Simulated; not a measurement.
## What a change does: single-point calculation on Pd

System: Pd (2 atoms in the cell).
Method of run A: DFT, PBEsol, plane waves (420 eV) with PAW, scalar-relativistic, spin-polarised.

Text and figures count atoms from 1; the logs count them from 0 in places.

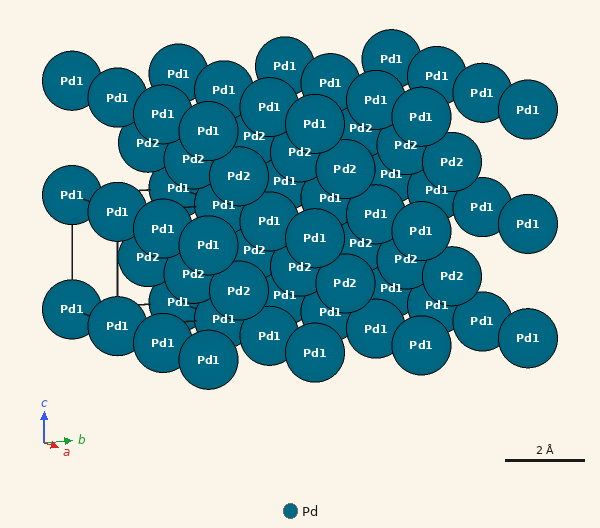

Fig. 1: The structure as given in the input (spheres-only view of the cell of the calculation, repeated 3 × 3 × 2, seen slightly off an axis; atoms are numbered from 1 in the order of the input).

Input file, run A:
```yaml
crystal:
  lattice:
    - [2.9543086838, 0.0, 0.0]
    - [0.0, 2.9543086838, 0.0]
    - [0.0, 0.0, 2.9543086838]
  atoms:
    - { symbol: Pd, position: [0.0, 0.0, 0.0], spin: 0.5 }
    - { symbol: Pd, position: [0.5, 0.5, 0.5], spin: -0.5 }
hamiltonian:
  xc: pbesol
  pseudopotentials:
    kind: paw
    paw:
      Pd: "pseudopotentials/Pd.paw"
basis:
  ecutwfc: 420
  fft_grid_basis: typed
kpoints:
  mp_grid: { grid: [12, 12, 12], shift: [0, 0, 0] }
magnetization:
  spin_polarized: true
scf:
  occupations: { method: fermi_dirac, width: 0.05 }
  lower_state_search: "off"
output:
  stress: true
  write_density: true
  write_potential: true
  elf: true
  volumetric_format: npy
```

Hardware: 2 threads of an Arm (aarch64) CPU, shared host.

Output, shortened to warnings, some set-up lines, iterations and results (run A):
```
Warning: [file] the record states the generating functional pbe (its physics header spells it `PBE`), which answers neither for hamiltonian.xc's functional nor for the pbesol family's — results may be inconsistent (PPs are generated against a specific XC)
WARN: the starting moments were not kept: the SCF closed with an absolute magnetisation of 3.0e-7 μB, where they sum to 1 μB in size (2 sites). That is at most 0.1 of that sum. Measured as dr2_m measures the in/out step, that magnetisation stands 1.5e-14 eV from none, at or under the dr2_threshold of 1.0e-7 eV: it is no larger than a step whose dr2_m would equal this threshold. The system may …
Basis set: ecut = 420 eV, 485 PW (Γ)
Symmetry: 48 space group operations
k-points: 84 of 1728
Initial density: superposition of atomic densities (chi_scale 0.1, normalization cell)
[...]
SCF iter   1: F=—  HF=-13814.678879 eV  |F-HF|=—  |Δ(HF+E_count)|=         —  Δρ=8.87e-2 (↑8.87e-2 ↓8.87e-2)  dr2=6.40e0  dr2_m=2.23e-1  M=0.000 μB ∫|m|=0.202 μB  β_m=0.30  …
SCF iter   2: F=—  HF=-13813.514462 eV  |F-HF|=—  |Δ(HF+E_count)|=    1.16e0  Δρ=5.67e-2 (↑5.67e-2 ↓5.67e-2)  dr2=2.42e0  dr2_m=1.31e-1  M=0.000 μB ∫|m|=0.150 μB  β_m=0.30  …
SCF iter   3: F=—  HF=-13812.814714 eV  |F-HF|=—  |Δ(HF+E_count)|=   7.00e-1  Δρ=2.27e-2 (↑2.27e-2 ↓2.27e-2)  dr2=6.84e-2  dr2_m=7.71e-2  M=0.000 μB ∫|m|=0.107 μB  β_m=0.30  …
SCF iter   4: F=—  HF=-13812.824113 eV  |F-HF|=—  |Δ(HF+E_count)|=   9.40e-3  Δρ=1.38e-2 (↑1.38e-2 ↓1.38e-2)  dr2=1.61e-3  dr2_m=4.46e-2  M=0.000 μB ∫|m|=0.080 μB  β_m=0.30  …
SCF iter   5: F=—  HF=-13812.830655 eV  |F-HF|=—  |Δ(HF+E_count)|=   6.54e-3  Δρ=1.05e-2 (↑1.05e-2 ↓1.05e-2)  dr2=1.43e-4  dr2_m=2.57e-2  M=0.000 μB ∫|m|=0.061 μB  β_m=0.30  …
SCF iter   6: F=—  HF=-13812.834763 eV  |F-HF|=—  |Δ(HF+E_count)|=   4.11e-3  Δρ=7.92e-3 (↑7.92e-3 ↓7.92e-3)  dr2=2.15e-5  dr2_m=1.48e-2  M=0.000 μB ∫|m|=0.046 μB  β_m=0.30  …
SCF iter   7: F=—  HF=-13812.836560 eV  |F-HF|=—  |Δ(HF+E_count)|=   1.80e-3  Δρ=6.01e-3 (↑6.01e-3 ↓6.01e-3)  dr2=3.60e-7  dr2_m=8.52e-3  M=0.000 μB ∫|m|=0.035 μB  β_m=0.30  …
SCF iter   8: F=—  HF=-13812.837598 eV  |F-HF|=—  |Δ(HF+E_count)|=   1.04e-3  Δρ=4.56e-3 (↑4.56e-3 ↓4.56e-3)  dr2=1.47e-7  dr2_m=4.91e-3  M=0.000 μB ∫|m|=0.027 μB  β_m=0.65  …
SCF iter   9: F=—  HF=-13812.839014 eV  |F-HF|=—  |Δ(HF+E_count)|=   1.42e-3  Δρ=3.73e-5 (↑3.73e-5 ↓3.73e-5)  dr2=1.03e-8  dr2_m=3.23e-7  M=0.000 μB ∫|m|=0.000 μB  β_m=0.82  …
SCF iter  10: F=-13812.839015 eV  HF=-13812.839015 eV  |F-HF|=5.29e-9  |Δ(HF+E_count)|=   4.27e-7  Δρ=1.14e-5 (↑1.14e-5 ↓1.14e-5)  dr2=2.95e-8  dr2_m=2.29e-8  M=0.000 μB …
SCF iter  11: F=—  HF=-13812.839015 eV  |F-HF|=—  |Δ(HF+E_count)|=   6.59e-8  Δρ=1.22e-5 (↑1.22e-5 ↓1.22e-5)  dr2=1.29e-7  dr2_m=1.88e-10  M=0.000 μB ∫|m|=0.000 μB  β_m=0.64  …
SCF iter  12: F=-13812.839015 eV  HF=-13812.839015 eV  |F-HF|=2.15e-10  |Δ(HF+E_count)|=   4.01e-8  Δρ=6.73e-7 (↑6.73e-7 ↓6.73e-7)  dr2=1.90e-12  dr2_m=1.05e-10  M=0.000 μB …
SCF iter  13: F=-13812.839015 eV  HF=-13812.839015 eV  |F-HF|=1.82e-12  |Δ(HF+E_count)|=  2.64e-10  Δρ=3.90e-8 (↑3.90e-8 ↓3.90e-8)  dr2=4.87e-14  dr2_m=3.47e-13  M=0.000 μB …
SCF 1 converged in 13 iterations: F = -13812.839015 eV  dr2 = 4.87e-14
SCF converged after 13 iterations
Magnetization: 0.0000 μB (18.0000 up, 18.0000 down)
Absolute magnetization: 0.0000 μB (∫|ρ↑−ρ↓|, with the PAW one-centre terms)
Spin contamination: 0.0000 ħ² per cell (⟨S²⟩ above its minimum at these occupations)
Per-site moments (μB) at R_I (Å): [(-1.8222446912499375e-8, 1.0553838779516045), (1.8222446912499375e-8, 1.0553838779516045)]
Free energy (F): -13812.839015 eV
Harris-Foulkes:  -13812.839015 eV  (|F-HF|=1.82e-12)
Internal energy: -13812.820389 eV  (E = F + TS)
E sigma→0 (E₀):  -13812.829702 eV
Entropy (-TS):   -0.018626 eV (-9.313 meV/atom)
Fermi energy:    23.472708 eV
--- Per-component energies (eV) ---
  E_band       = -157.483810
  E_kinetic    = 1035.824447
  E_local      = -3118.367346  (includes V_loc(G=0)·N_el)
  E_nonlocal   = 438.661227
  E_hartree    = 1286.983598
  E_xc         = -338.958346
  E_vxc        = -427.148469  (∫ρ·V_xc dr)
  E_paw        = -7370.441662  (= ΣΔE_a)
  E_vpaw       = -660.421323  (= ΣTr[D̂ρ^β])
  E_aug_tail   = 0.000444  (compensation charges beyond the density's cutoff)
  E_ewald      = -5747.127798
  E_core_change = 0.605048  (= ΣΔE_core)
  E_smearing   = -0.018626  (= −TS)
  E_closure    = 0.000000  (closes the sum)
  Σ components = -13812.839015   (vs F -13812.839015, Δ=0.00e0)
--- Stress (GPa, compression-positive) ---
       36.230827      -0.000000       0.000000
       -0.000000      36.230827       0.000000
        0.000000       0.000000      36.230827
  P = ⅓ Tr σ = 36.2308 GPa (362.308 kbar)
```

The input of run B differs as follows (lines with − go, lines with + come):
```diff
-    - [2.9543086838, 0.0, 0.0]
-    - [0.0, 2.9543086838, 0.0]
-    - [0.0, 0.0, 2.9543086838]
+    - [3.0412495522, 0.0, 0.0]
+    - [0.0, 3.0412495522, 0.0]
+    - [0.0, 0.0, 3.0412495522]
```

How does run B compare with run A?

With the same functional and potentials, run B lies 158.5 meV per atom lower. The pressure goes from 36.23 to 9.35 GPa. The volume per atom goes from 12.89 to 14.06 Å³. The SCF takes 12 iterations against 13. The plane waves at Γ go from 485 to 515.

Output, shortened to warnings, some set-up lines, iterations and results (run B):
```
Warning: [file] the record states the generating functional pbe (its physics header spells it `PBE`), which answers neither for hamiltonian.xc's functional nor for the pbesol family's — results may be inconsistent (PPs are generated against a specific XC)
WARN: the starting moments were not kept: the SCF closed with an absolute magnetisation of 3.4e-6 μB, where they sum to 1 μB in size (2 sites). That is at most 0.1 of that sum. Measured as dr2_m measures the in/out step, that magnetisation stands 2.1e-12 eV from none, at or under the dr2_threshold of 1.0e-7 eV: it is no larger than a step whose dr2_m would equal this threshold. The system may …
Basis set: ecut = 420 eV, 515 PW (Γ)
Symmetry: 48 space group operations
k-points: 84 of 1728
Initial density: superposition of atomic densities (chi_scale 0.1, normalization cell)
[...]
SCF iter   1: F=—  HF=-13815.202309 eV  |F-HF|=—  |Δ(HF+E_count)|=         —  Δρ=8.82e-2 (↑8.82e-2 ↓8.82e-2)  dr2=7.42e0  dr2_m=2.12e-1  M=0.000 μB ∫|m|=0.225 μB  β_m=0.30  …
SCF iter   2: F=—  HF=-13813.864864 eV  |F-HF|=—  |Δ(HF+E_count)|=    1.34e0  Δρ=5.48e-2 (↑5.48e-2 ↓5.48e-2)  dr2=2.65e0  dr2_m=1.27e-1  M=0.000 μB ∫|m|=0.167 μB  β_m=0.30  …
SCF iter   3: F=—  HF=-13813.133509 eV  |F-HF|=—  |Δ(HF+E_count)|=   7.31e-1  Δρ=2.21e-2 (↑2.21e-2 ↓2.21e-2)  dr2=7.92e-2  dr2_m=7.66e-2  M=0.000 μB ∫|m|=0.119 μB  β_m=0.30  …
SCF iter   4: F=—  HF=-13813.141338 eV  |F-HF|=—  |Δ(HF+E_count)|=   7.83e-3  Δρ=1.33e-2 (↑1.33e-2 ↓1.33e-2)  dr2=2.72e-3  dr2_m=4.49e-2  M=0.000 μB ∫|m|=0.090 μB  β_m=0.30  …
SCF iter   5: F=—  HF=-13813.147300 eV  |F-HF|=—  |Δ(HF+E_count)|=   5.96e-3  Δρ=1.01e-2 (↑1.01e-2 ↓1.01e-2)  dr2=1.65e-4  dr2_m=2.62e-2  M=0.000 μB ∫|m|=0.069 μB  β_m=0.30  …
SCF iter   6: F=—  HF=-13813.151536 eV  |F-HF|=—  |Δ(HF+E_count)|=   4.24e-3  Δρ=7.69e-3 (↑7.69e-3 ↓7.69e-3)  dr2=1.29e-5  dr2_m=1.52e-2  M=0.000 μB ∫|m|=0.052 μB  β_m=0.30  …
SCF iter   7: F=—  HF=-13813.153404 eV  |F-HF|=—  |Δ(HF+E_count)|=   1.87e-3  Δρ=5.87e-3 (↑5.87e-3 ↓5.87e-3)  dr2=3.18e-7  dr2_m=8.88e-3  M=0.000 μB ∫|m|=0.040 μB  β_m=0.30  …
SCF iter   8: F=—  HF=-13813.154495 eV  |F-HF|=—  |Δ(HF+E_count)|=   1.09e-3  Δρ=4.48e-3 (↑4.48e-3 ↓4.48e-3)  dr2=1.45e-7  dr2_m=5.17e-3  M=0.000 μB ∫|m|=0.031 μB  β_m=0.65  …
SCF iter   9: F=—  HF=-13813.156029 eV  |F-HF|=—  |Δ(HF+E_count)|=   1.53e-3  Δρ=4.33e-5 (↑4.33e-5 ↓4.33e-5)  dr2=3.99e-9  dr2_m=4.79e-7  M=0.000 μB ∫|m|=0.000 μB  β_m=0.82  …
SCF iter  10: F=-13813.156029 eV  HF=-13813.156029 eV  |F-HF|=3.99e-8  |Δ(HF+E_count)|=   5.69e-7  Δρ=1.17e-5 (↑1.17e-5 ↓1.17e-5)  dr2=2.18e-10  dr2_m=3.50e-8  M=0.000 μB …
SCF iter  11: F=-13813.156029 eV  HF=-13813.156029 eV  |F-HF|=1.52e-9  |Δ(HF+E_count)|=   4.71e-8  Δρ=1.48e-6 (↑1.48e-6 ↓1.48e-6)  dr2=1.86e-9  dr2_m=7.46e-11  M=0.000 μB …
SCF iter  12: F=-13813.156029 eV  HF=-13813.156029 eV  |F-HF|=6.08e-10  |Δ(HF+E_count)|=  2.51e-10  Δρ=9.21e-7 (↑9.21e-7 ↓9.21e-7)  dr2=7.44e-10  dr2_m=2.31e-11  M=0.000 μB …
SCF 1 converged in 12 iterations: F = -13813.156029 eV  dr2 = 7.44e-10
SCF converged after 12 iterations
Magnetization: 0.0000 μB (18.0000 up, 18.0000 down)
Absolute magnetization: 0.0000 μB (∫|ρ↑−ρ↓|, with the PAW one-centre terms)
Spin contamination: 0.0000 ħ² per cell (⟨S²⟩ above its minimum at these occupations)
Per-site moments (μB) at R_I (Å): [(9.37026486045637e-7, 1.086442240724465), (-9.37026486045637e-7, 1.086442240724465)]
Free energy (F): -13813.156029 eV
Harris-Foulkes:  -13813.156029 eV  (|F-HF|=6.08e-10)
Internal energy: -13813.135197 eV  (E = F + TS)
E sigma→0 (E₀):  -13813.145613 eV
Entropy (-TS):   -0.020832 eV (-10.416 meV/atom)
Fermi energy:    20.929046 eV
--- Per-component energies (eV) ---
  E_band       = -236.800169
  E_kinetic    = 1029.951491
  E_local      = -3364.165807  (includes V_loc(G=0)·N_el)
  E_nonlocal   = 438.623847
  E_hartree    = 1371.198049
  E_xc         = -336.561385
  E_vxc        = -423.946543  (∫ρ·V_xc dr)
  E_paw        = -7369.953471  (= ΣΔE_a)
  E_vpaw       = -659.657637  (= ΣTr[D̂ρ^β])
  E_aug_tail   = 0.000426  (compensation charges beyond the density's cutoff)
  E_ewald      = -5582.833395
  E_core_change = 0.605048  (= ΣΔE_core)
  E_smearing   = -0.020832  (= −TS)
  E_closure    = -0.000000  (closes the sum)
  Σ components = -13813.156029   (vs F -13813.156029, Δ=0.00e0)
--- Stress (GPa, compression-positive) ---
        9.351194       0.000000       0.000000
        0.000000       9.351194      -0.000000
        0.000000      -0.000000       9.351194
  P = ⅓ Tr σ = 9.3512 GPa (93.512 kbar)
```

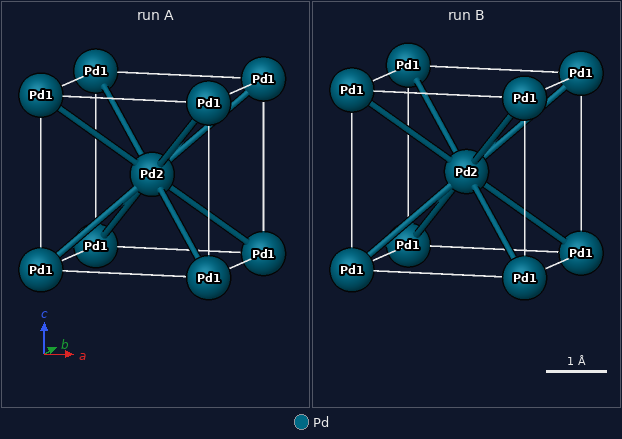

Fig. 2: The two input geometries at one scale (ball-and-stick view of the cell of the calculation, seen slightly off an axis). No atom moves by more than 0.005 Å relative to the cell. Cell: a = b = c 2.954 → 3.041 Å (+2.9 %). Volume +9.1 %. Among the contacts that change: Pd1–Pd2 2.559 → 2.634 Å.

The two runs side by side:

| quantity | run A | run B |
| --- | --- | --- |
| outcome | converged | converged |
| free energy per atom (eV) | −6906.4195 | −6906.5780 |
| energy per atom, smearing taken to zero (eV) | −6906.4149 | −6906.5728 |
| net moment of the cell (μB) | 0.00 | 0.00 |
| absolute moment of the cell (μB) | 0.00 | 0.00 |
| pressure (GPa) | 36.23 | 9.35 |
| volume per atom (Å³) | 12.89 | 14.06 |
| SCF iterations | 13 | 12 |
| irreducible k-points | 84 | 84 |
| plane waves at Γ | 485 | 515 |
| wall time (shared host) | 2.5 s | 3.1 s |

For both runs: Warnings: the PAW datasets were made with another functional; starting moments were lost or changed. For run A: The cell is under a pressure of 36 GPa at this level, so it is not at its volume of zero pressure. For run B: The cell is under a pressure of 9.4 GPa at this level, so it is not at its volume of zero pressure.
